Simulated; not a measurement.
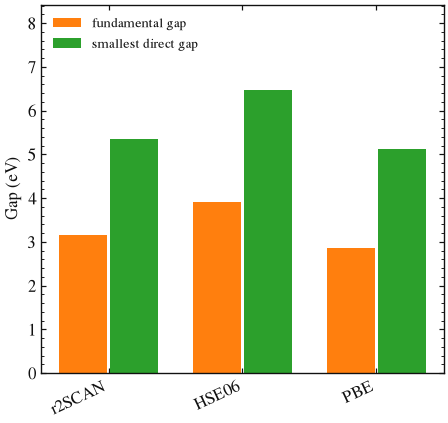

Gaps of C, space group P6_3/mmc (No. 194), 4 atoms in the cell, lonsdaleite (2H) type, hydrostatic strain −3.4%, at several levels of theory on one cell (plane waves and PAW; edges over the mesh and the special points).

How does the gap depend on the level, and does its kind change?

Answer. In rising order: PBE 2.87 eV, r2SCAN 3.15 eV and HSE06 3.92 eV. It is indirect at every level.

Cost: 3 timed runs behind this (inputs of 4 atoms) took 1.2 to 28 s of wall time each, on 4 threads of Arm Neoverse N1. The hosts were shared with other jobs. The program was a development build.
